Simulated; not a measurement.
**Run report: SnS₂, band-structure calculation**

System: SnS₂ (P-3m1, 3 atoms in the cell).
Method: DFT, r2SCAN, plane waves, PAW, no spin polarisation.

The structure was built on a prototype by a generator. The geometry comes from this level: r2scan-rvv10 (a point of a series of strains). It belongs to a series of runs on one base structure; here: hydrostatic strain -2.0%. Figures and captions count atoms from 1; the log counts them from 0 in places.

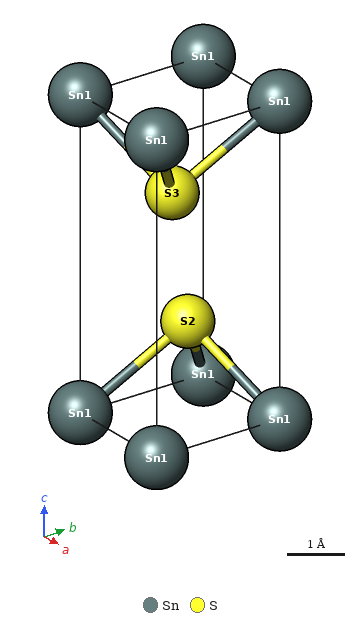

The structure (ball-and-stick view of the cell of the calculation, seen slightly off an axis; atoms are numbered from 1 in the order of the input). An atom can appear more than once, as a periodic image.

Key numbers

| quantity | value |
| --- | --- |
| outcome | converged |
| space group (tolerance 0.01 Å) | P-3m1 (164) |
| electrons treated | 26 |
| free energy | −7851.6700 eV |
| Fermi energy | 6.823 eV |
| gap on the k-point mesh | 1.84 eV |
| pressure | 4.17 GPa |
| largest force (length of the vector) | 0.044 eV/Å |
| hardware | 2 threads of AMD EPYC (Zen 3), 264 GiB of memory available, shared host |
| wall time | 4.2 s (CPU time 8.2 s) |
| peak memory | 0.67 GiB |

Input file
```yaml
crystal:
  lattice:
    - [3.5875397104, 0.0, 0.0]
    - [-1.7937698552, 3.1069005263, 0.0]
    - [0.0, 0.0, 5.8425452398]
  atoms:
    - { symbol: Sn, position: [0.0, 0.0, 0.0] }
    - { symbol: S, position: [0.3333333333, 0.6666666667, 0.254001542] }
    - { symbol: S, position: [0.6666666667, 0.3333333333, 0.745998458] }
kpoints:
  mp_grid: { grid: [12, 12, 4] }
  band_path:
    path:
      - [0.0, 0.0, 0.0]
      - [0.5, 0.0, 0.0]
      - [0.3333333333, 0.3333333333, 0.0]
      - [0.0, 0.0, 0.5]
      - [0.5, 0.0, 0.5]
      - [0.3333333333, 0.3333333333, 0.5]
      - [0.0, -0.5, 0.25]
      - [-0.083333, 0.161458, 0.0]
      - [0.0, 0.458333, 0.333333]
    npoints: 1
hamiltonian:
  xc: r2scan
scf:
  occupations: { method: fixed }
  n_extra_bands: 4
output:
  forces: true
  stress: true
  eigenvalues: true
  write_density: true
  write_potential: true
  elf: true
  volumetric_format: npy
```

Run as:
```bash
dft run input.yaml --threads 2 --pin off --max-ram 18432MiB --backend cpu --events-out ev --progress --plain --runs-dir out
```

The program's output
```
scf.n_extra_bands = 4 over 13 filled bands (N_el = 26.0): the run solves 17 bands
Engine: dft, x86_64-unknown-linux-gnu
Pseudopotentials: kind: paw
Pseudopotential: Sn, paw, valence charge 14, recommended cutoff 500 eV (meta_gga), Sn.paw
Pseudopotential: S, paw, valence charge 6, recommended cutoff 500 eV (meta_gga), S.paw
Functional definition: r2SCAN
  parameter k0 = 0.174
  parameter k1 = 0.065
  parameter a1 = 4.9479
  exchange = r2scan_x(k0 = k0, k1 = k1, a1 = a1)
  correlation = r2scan_c
Crystal: 3 atoms, lattice volume = 65.122 Å³
Basis set: ecut = 500 eV, 1677 PW (Γ), exchange–correlation on 108×108×180 points (64 copies of the dense FFT grid, shifted against one another)
Bands: 17, of which v1, the nominal top of the filled ones, is band 13 counted from 1 (12 counted from 0)
Symmetry: 12 space group operations
Space group: P-3m1 (ITA 164), of the structure as read, at distance tolerance 4.0e-5 Å
k-points: 69 of 576
Non-local potential: Sn, projectors of the file, l = 0: 2, l = 1: 2, l = 2: 2, l = 3: 2
Non-local potential: S, projectors of the file, l = 0: 2, l = 1: 2, l = 2: 2
PAW form: soft (Blöchl's): semilocal exchange-correlation on the pseudo side does not see the compensation charge
PAW frozen core: Sn, regenerated for the run's functional (the file was generated under x = pbe(κ = 0.804, μ = 0.2195149727645171), c = pbe(β = 0.06672455060314922))
PAW frozen core: S, regenerated for the run's functional (the file was generated under x = pbe(κ = 0.804, μ = 0.2195149727645171), c = pbe(β = 0.06672455060314922))
PAW one-centre angular grid: Sn, 590 points (default); XC on 249 of its mesh's 2787 points in the sphere
PAW one-centre angular grid: S, 302 points (default); XC on 160 Gauss nodes
Initial density: superposition of atomic densities (neutral atoms: chi_scale 0, normalization atom), corrected by the library's trained network
Initial wavefunctions: pseudopotential atomic-orbital guess
Functional: x = r2scan, c = r2scan; τ floored in thin density (d = 2e-4 eV/Å³)
SCF iter   1: F=—  HF=-7851.637436 eV  |F-HF|=—  |Δ(HF+E_count)|=         —  Δρ=6.30e-3  dr2=1.54e-2  dr2_τ=1.95e-2  ethr=1.77e-3  ⟨swp⟩=4.9  Hψ=5534  notcnv=0  defer=127
preconditioner: auto → Resta (q_TF=auto, 2.341 Å⁻¹)  ε∞=2.9  [insulator: Δε(μ)=1.833 eV  Ē_g=17.060 eV  n_scr=22 (ndim 8)  ℏωp=23.5 eV  f_vac=0.016  ε∞_Penn≈2.9]
SCF iter   2: F=—  HF=-7851.670317 eV  |F-HF|=—  |Δ(HF+E_count)|=   3.29e-2  Δρ=3.54e-3  dr2=5.25e-3  dr2_τ=6.62e-5  ethr=5.90e-5  ⟨swp⟩=2.1  Hψ=2434  notcnv=0  defer=134
SCF iter   3: F=—  HF=-7851.670020 eV  |F-HF|=—  |Δ(HF+E_count)|=   2.97e-4  Δρ=5.37e-4  dr2=2.08e-4  dr2_τ=1.88e-5  ethr=2.02e-5  ⟨swp⟩=2.7  Hψ=1787  notcnv=0  defer=135
SCF iter   4: F=—  HF=-7851.669948 eV  |F-HF|=—  |Δ(HF+E_count)|=   7.13e-5  Δρ=1.24e-4  dr2=6.51e-6  dr2_τ=1.01e-6  ethr=8.00e-7  ⟨swp⟩=2.0  Hψ=2204  notcnv=0  defer=135
SCF iter   5: F=—  HF=-7851.669953 eV  |F-HF|=—  |Δ(HF+E_count)|=   4.94e-6  Δρ=3.97e-5  dr2=7.88e-7  dr2_τ=2.21e-8  ethr=2.50e-8  ⟨swp⟩=2.9  Hψ=2040  notcnv=0  defer=5
SCF iter   6: F=-7851.669954 eV  HF=-7851.669954 eV  |F-HF|=2.13e-8  |Δ(HF+E_count)|=   6.59e-7  Δρ=7.97e-6  dr2=6.21e-8  dr2_τ=2.37e-9  ethr=3.85e-10  ⟨swp⟩=11.9  Hψ=10146  notcnv=0
SCF 1 converged in 6 iterations: F = -7851.669954 eV  dr2 = 6.21e-8
  greatest PAW one-centre occupation: 0.993 electrons in one spin orbital (limit 2), on the Sn atom at site 0 (counted from 0), in its partial waves of l = 2
```

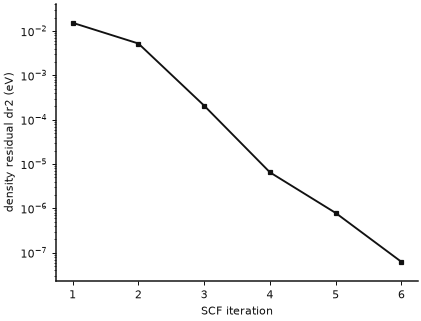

Convergence of the self-consistent field: density residual dr2 against the SCF iteration. The residual falls at every step.

```
NSCF: frozen V_eff on 9 k-points
SCF converged after 6 iterations
Free energy (F): -7851.669954 eV
Harris-Foulkes:  -7851.669954 eV  (|F-HF|=2.13e-8)
Internal energy: -7851.669954 eV  (E = F + TS)
E sigma→0 (E₀):  -7851.669954 eV
Fermi energy:    6.823415 eV
--- Per-component energies (eV) ---
  E_band       = -122.054115
  E_kinetic    = 401.890830
  E_local      = -1539.512838  (includes V_loc(G=0)·N_el)
  E_nonlocal   = 26.413104
  E_hartree    = 825.313593
  E_xc         = -556.521160
  E_vxc        = -291.310797  (∫ρ·V_xc dr)
  E_paw        = -5385.636051  (= ΣΔE_a)
  E_vpaw       = -385.250368  (= ΣTr[D̂ρ^β])
  E_aug_tail   = 0.000002  (compensation charges beyond the density's cutoff)
  E_vtau       = 15.082769  (kinetic-family band-sum trace: ∫τ·v_τ [+ j·A + Jᵃ·Aᵃ] dr)
  E_ewald      = -1624.133220
  E_core_change = 0.515786  (= ΣΔE_core)
  E_smearing   = -0.000000  (= −TS)
  E_closure    = 0.000000  (closes the sum)
  Σ components = -7851.669954   (vs F -7851.669954, Δ=0.00e0)
--- Forces (eV/Å), atoms counted from 1 ---
  atom   1  Sn     0.00000000    -0.00000000     0.00000000
  atom   2  S     -0.00000000     0.00000000    -0.04368713
  atom   3  S     -0.00000000    -0.00000000     0.04368713
  max |Σ_I F_I| component: 3.70e-17 eV/Å
--- Stress (GPa, compression-positive) ---
        5.123745       0.000000      -0.000000
       -0.000000       5.123745       0.000000
       -0.000000       0.000000       2.272813
  P = ⅓ Tr σ = 4.1734 GPa (41.734 kbar)
--- Band table (eV; the first three rows and the last of 69) ---
  k-point 0: bands = ["-14.8421", "-14.8421", "-14.7757", "-14.7484", "-14.7484", "-7.7875", "-5.5951", "0.8783", "6.2444", "6.2444", "6.5259", "6.5259", "6.7863", "9.5246", "11.1741", "12.8968", "12.8968"]
  k-point 1: bands = ["-14.8421", "-14.8421", "-14.7756", "-14.7484", "-14.7484", "-7.6952", "-5.8068", "1.4291", "5.7151", "6.1819", "6.1819", "6.6154", "6.6154", "10.2244", "11.2325", "12.7438", "12.7438"]
  k-point 2: bands = ["-14.8421", "-14.8421", "-14.7755", "-14.7484", "-14.7484", "-7.5840", "-6.0282", "2.2119", "4.6083", "6.1388", "6.1388", "6.6862", "6.6862", "10.7241", "11.2883", "12.6015", "12.6015"]
  k-point 68: bands = ["-14.8712", "-14.8712", "-14.7531", "-14.7531", "-14.7133", "-5.0340", "-5.0340", "-0.4271", "2.5047", "2.5047", "2.9759", "6.4270", "6.4270", "10.3469", "12.5759", "12.5759", "14.4342"]
```

File bands.tsv
```
# k_distance	band_0	band_1	band_2	band_3	band_4	band_5	band_6	band_7	band_8	band_9	band_10	band_11	band_12	band_13	band_14	band_15	band_16
# fermi_ev = 6.823415
# lock_threshold_ev = 1e-6
# [0, 0, 0] at k_distance = 0.000000
# [0.5, 0, 0] at k_distance = 1.011166
# [0.3333333333, 0.3333333333, 0] at k_distance = 1.594963
# [0, 0, 0.5] at k_distance = 2.880423
# [0.5, 0, 0.5] at k_distance = 3.891589
# [0.3333333333, 0.3333333333, 0.5] at k_distance = 4.475386
# [0, -0.5, 0.25] at k_distance = 6.597397
# [-0.083333, 0.161458, 0] at k_distance = 7.887613
# [0, 0.458333, 0.333333] at k_distance = 8.674086
# levels_relative_to = fermi_ev
# free_energy_ev = -7851.669954
# largest_residual_norms_ev = 1.792e-4 1.039e-3 8.659e-4 1.118e-3 1.123e-3 1.811e-3 1.865e-3 2.712e-3 5.874e-4 1.331e-3 2.067e-3 8.718e-4 1.763e-3 1.434e-3 1.015e-3 1.590e-3 1.314e-3
0.000000	-21.665562	-21.665562	-21.599151	-21.571784	-21.571784	-14.610963	-12.418564	-5.945096	-0.579017	-0.579017	-0.297536	-0.297536	-0.037162	2.701147	4.350690	6.073407	6.073407
1.011166	-21.767075	-21.620533	-21.619439	-21.536805	-21.531217	-12.522169	-11.757104	-7.016745	-4.636330	-2.989707	-2.624544	-1.171226	-0.267177	2.137513	5.029439	6.269339	6.615060
1.594963	-21.694321	-21.694321	-21.576429	-21.576429	-21.536943	-11.880361	-11.880361	-7.350557	-3.718277	-3.718277	-3.427990	-1.588477	-1.588477	2.300500	7.533210	7.533210	8.570596
2.880423	-21.665559	-21.665559	-21.598894	-21.571816	-21.571816	-14.407393	-12.851573	-4.611523	-2.215128	-0.684656	-0.684656	-0.137183	-0.137183	3.900668	4.464843	5.778110	5.778110
3.891589	-21.767515	-21.620700	-21.619514	-21.536812	-21.530967	-12.402396	-11.844044	-7.219974	-5.148937	-2.433939	-1.913204	-0.808418	-0.669382	1.857832	5.114574	5.903475	6.756655
4.475386	-21.694598	-21.694598	-21.576468	-21.576468	-21.536722	-11.857366	-11.857366	-7.250530	-4.318738	-4.318738	-3.847537	-0.396369	-0.396369	3.523484	5.752467	5.752467	7.610738
6.597397	-21.767295	-21.620617	-21.619476	-21.536809	-21.531092	-12.467047	-11.795613	-7.125194	-4.913222	-2.538823	-2.536694	-0.814197	-0.464443	1.844997	5.072267	6.650479	6.932858
7.887613	-21.679829	-21.652954	-21.588648	-21.581884	-21.571115	-14.372829	-12.244011	-5.847068	-2.010017	-1.712935	-0.535601	-0.395079	0.000118	3.514195	5.310244	5.682324	6.523421
8.674086	-21.765518	-21.620010	-21.619598	-21.538114	-21.532189	-12.514254	-11.805642	-7.145954	-4.922002	-2.461342	-2.202190	-0.858200	-0.565435	1.753412	5.196915	6.509445	6.854788
```

File rho_z.tsv
```
# z_ang	rho[e/angstrom^3]
# format = dft-planar-average/11
# lattice	3.587539710	0.000000000	0.000000000
# lattice	-1.793769855	3.106900526	0.000000000
# lattice	0.000000000	0.000000000	5.842545240
# sites	3
# site	50	0.000000000	0.000000000	0.000000000
# site	16	0.000000000	2.071267018	1.484015500
# site	16	1.793769855	1.035633509	4.358529740
0.000000	1.200801e0
0.129834	1.129356e0
0.259669	9.492143e-1
0.389503	7.374755e-1
0.519337	5.634576e-1
0.649172	4.573464e-1
0.779006	4.123538e-1
0.908840	4.033225e-1
1.038675	4.040256e-1
1.168509	3.980019e-1
1.298343	3.823501e-1
1.428178	3.636778e-1
1.558012	3.488517e-1
1.687846	3.373073e-1
1.817681	3.209215e-1
1.947515	2.912170e-1
2.077349	2.469927e-1
2.207184	1.953240e-1
2.337018	1.460988e-1
2.466852	1.062051e-1
2.596687	7.777493e-2
2.726521	5.999212e-2
2.856355	5.150451e-2
2.986190	5.150451e-2
3.116024	5.999212e-2
3.245858	7.777493e-2
3.375693	1.062051e-1
3.505527	1.460988e-1
3.635361	1.953240e-1
3.765196	2.469927e-1
3.895030	2.912170e-1
4.024864	3.209215e-1
4.154699	3.373073e-1
4.284533	3.488517e-1
4.414368	3.636778e-1
4.544202	3.823501e-1
4.674036	3.980019e-1
4.803871	4.040256e-1
4.933705	4.033225e-1
5.063539	4.123538e-1
5.193374	4.573464e-1
5.323208	5.634576e-1
5.453042	7.374755e-1
5.582877	9.492143e-1
5.712711	1.129356e0
```

File v_z.tsv
```
# z_ang	v_es[eV]	v_tot[eV]
# format = dft-planar-average/11
# xc	r2scan
# density_cutoff_ev	2000
# datasets	Sn=:simpson_from_first_knot:soft:shift=0	S=:simpson_from_first_knot:soft:shift=0
# lattice	3.587539710	0.000000000	0.000000000
# lattice	-1.793769855	3.106900526	0.000000000
# lattice	0.000000000	0.000000000	5.842545240
# sites	3
# site	50	0.000000000	0.000000000	0.000000000
# site	16	0.000000000	2.071267018	1.484015500
# site	16	1.793769855	1.035633509	4.358529740
0.000000	5.703911e0	-8.316102e0
0.129834	5.398141e0	-8.538621e0
0.259669	4.609496e0	-9.040663e0
0.389503	3.646003e0	-9.512792e0
0.519337	2.855831e0	-9.752505e0
0.649172	2.373400e0	-9.845138e0
0.779006	2.083177e0	-9.923726e0
0.908840	1.876137e0	-1.011885e1
1.038675	1.734971e0	-1.028554e1
1.168509	1.680706e0	-1.029288e1
1.298343	1.785394e0	-1.019164e1
1.428178	2.061162e0	-9.779911e0
1.558012	2.484763e0	-9.066261e0
1.687846	3.109313e0	-7.992009e0
1.817681	4.065027e0	-6.483571e0
1.947515	5.500043e0	-4.468917e0
2.077349	7.355873e0	-1.925015e0
2.207184	9.248142e0	7.172078e-1
2.337018	1.073881e1	2.964699e0
2.466852	1.169583e1	4.636502e0
2.596687	1.228037e1	5.868652e0
2.726521	1.262549e1	6.775914e0
2.856355	1.278453e1	7.387022e0
2.986190	1.278453e1	7.387022e0
3.116024	1.262549e1	6.775914e0
3.245858	1.228037e1	5.868652e0
3.375693	1.169583e1	4.636502e0
3.505527	1.073881e1	2.964699e0
3.635361	9.248142e0	7.172078e-1
3.765196	7.355873e0	-1.925015e0
3.895030	5.500043e0	-4.468917e0
4.024864	4.065027e0	-6.483571e0
4.154699	3.109313e0	-7.992009e0
4.284533	2.484763e0	-9.066261e0
4.414368	2.061162e0	-9.779911e0
4.544202	1.785394e0	-1.019164e1
4.674036	1.680706e0	-1.029288e1
4.803871	1.734971e0	-1.028554e1
4.933705	1.876137e0	-1.011885e1
5.063539	2.083177e0	-9.923726e0
5.193374	2.373400e0	-9.845138e0
5.323208	2.855831e0	-9.752505e0
5.453042	3.646003e0	-9.512792e0
5.582877	4.609496e0	-9.040663e0
5.712711	5.398141e0	-8.538621e0
```

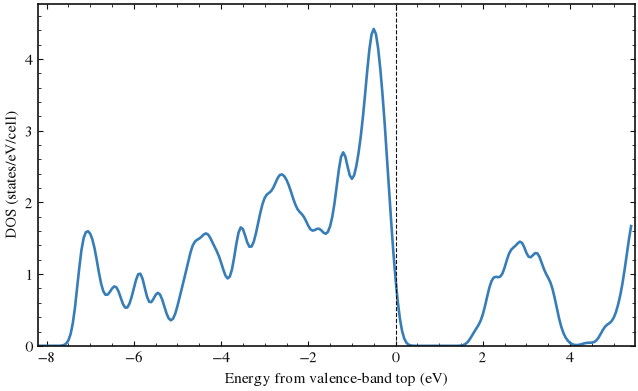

Density of states (the curve is built from the levels of the k mesh with Gaussians 0.3 eV wide, which also blur the band edges), with energies from the valence-band top. There is a gap of 1.84 eV on the k-point mesh. Small ripples come from the finite k-point mesh.

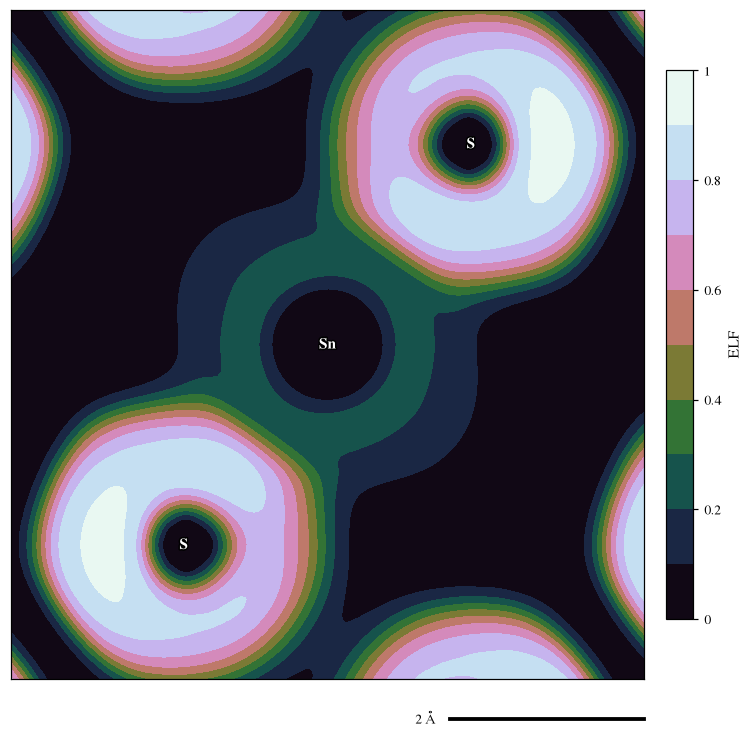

Electron localisation function on the (110) plane of the conventional cell. Sn–S (2.55 Å): the ELF is about 0.55 at the midpoint. The plotted fields are those of the smooth pseudo-waves, so they aren't physical inside the PAW spheres.

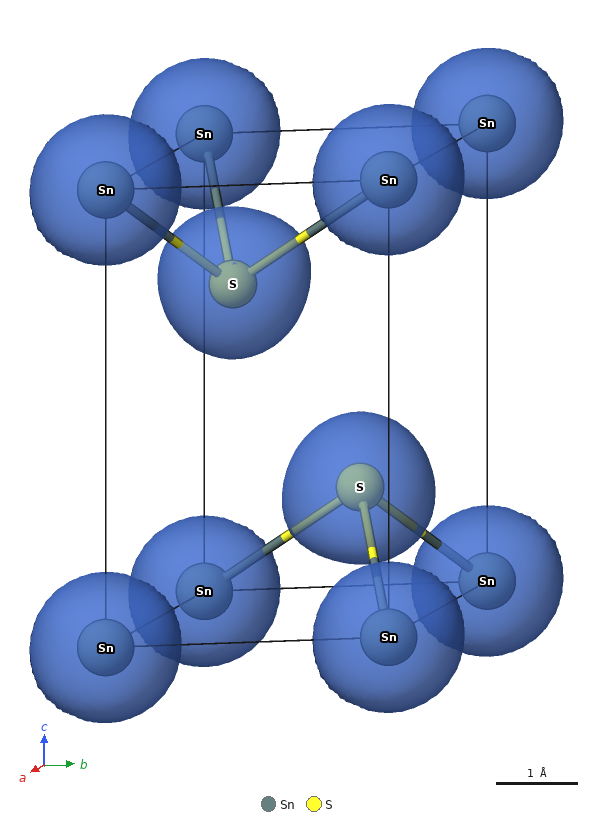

Isosurface of the valence charge density (pseudo) at 0.6 e/Å³ (blue), seen slightly off an axis. Sticks mark near contacts. The outline is the cell set on symmetry axes. At this value the density breaks into separate islands; it holds about 65 % of the electrons treated as valence (semicore included). It is pinched off along the Sn–S (2.55 Å) contacts. On the grid the lowest density along these lines, outside the cores, is 0.46 e/Å³ (Sn–S, 2.55 Å).
